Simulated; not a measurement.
```
CELL_PARAMETERS angstrom
6.08778 0.00000 0.00000
0.00000 0.00000 -6.08778
0.00000 6.08778 0.00000
ATOMIC_POSITIONS crystal
In 0.50000 0.50000 0.00000
In 0.00000 0.50000 0.50000
In 0.00000 0.00000 0.00000
In 0.50000 0.00000 0.50000
As 0.25000 0.75000 0.25000
As 0.75000 0.75000 0.75000
As 0.75000 0.25000 0.25000
As 0.25000 0.25000 0.75000
```

Space group F-43m; a generated structure, not necessarily the stable one.

These are results of DFT PBEsol, scalar-relativistic, plane waves, PAW, not measurements.

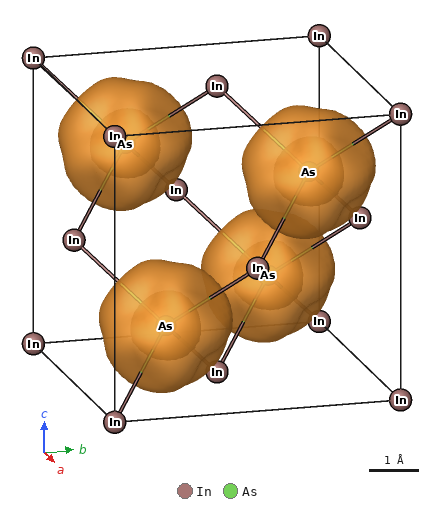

InAs. Isosurface of the ELF at 0.6 (orange), seen slightly off an axis. Only the valence region is drawn (cores and ρ < 0.01 e/Å³ removed). Sticks mark near contacts.

Core electrons are frozen (PAW), and the valence fields are smoothed inside the atomic spheres.

What do the ELF domains correspond to?

At this value the surface marks out four regions wrapped around As (the valence shell of each), counted in one cell of 8 atoms. Any copies at cell faces, edges or corners count once.

Values along some short contacts:
In–As (2.64 Å): the ELF peaks at about 0.75 between the atoms.

A run of the PBEsol cell relaxation behind this (2 atoms in its input) took 25 s of wall time on 2 threads of Intel Xeon Platinum 8259CL (Skylake/Cascade Lake), with a peak memory of 0.48 GiB. The host was shared with other jobs. The program was a development build.
